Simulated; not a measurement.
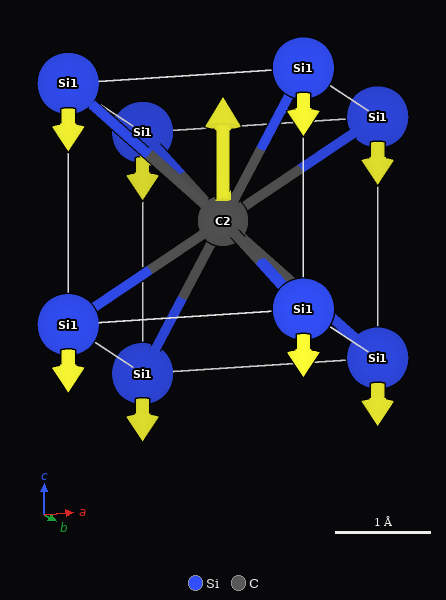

The lowest optical mode of solid SiC (a generated structure) at a fixed volume, space group Pm-3m (No. 221), at the zone centre. The yellow arrows are the displacements of the atoms (eigenvector over the root of the mass), of arbitrary overall length and sign. The picture is a ball-and-stick view of the cell of the calculation, seen from a free direction.

Level of theory: DFT PBEsol, scalar-relativistic, plane waves, PAW.

Input
```yaml
crystal:
  lattice:
    - [2.5954, 0.0, 0.0]
    - [0.0, 2.5954, 0.0]
    - [0.0, 0.0, 2.5954]
  atoms:
    - { symbol: Si, position: [0.0, 0.0, 0.0] }
    - { symbol: C, position: [0.5, 0.5, 0.5] }
basis:
  ecutwfc: 420
kpoints:
  mp_grid: { grid: [16, 16, 16] }
hamiltonian:
  xc: pbesol
scf:
  occupations: { method: fermi_dirac, width: 0.15 }
output:
  eigenvalues: true
phonons:
  method: dfpt
  eigenvectors: true
```

Launched with:
```bash
dft run input.yaml --threads 1 --pin off --max-ram 1228MiB --backend cpu --events-out ev --progress --plain --runs-dir out
```

The frequencies depend somewhat on the k-mesh and the smearing.

> Is the structure stable against all modes at this point?

No. This is the T₁u mode (triply degenerate; one member of the set is drawn) at 321i cm⁻¹, the only optical level, infrared-active by symmetry. The C sublattice moves against the Si sublattice, along c; the kinetic energy is shared as C 70 %, Si 30 %. In this calculation the crystal has no gap, so free carriers would screen its infrared response. The frequency is imaginary, so the structure is unstable against this distortion. Freezing in the drawn pattern lowers the space group from Pm-3m to P4mm (No. 99).

Run time: the PBEsol phonon run behind this took 8.7 s of wall time on one thread of Intel Xeon 6975P-C (Granite Rapids), with a peak memory of 0.56 GiB. The host was shared with other jobs. The program was a development build.
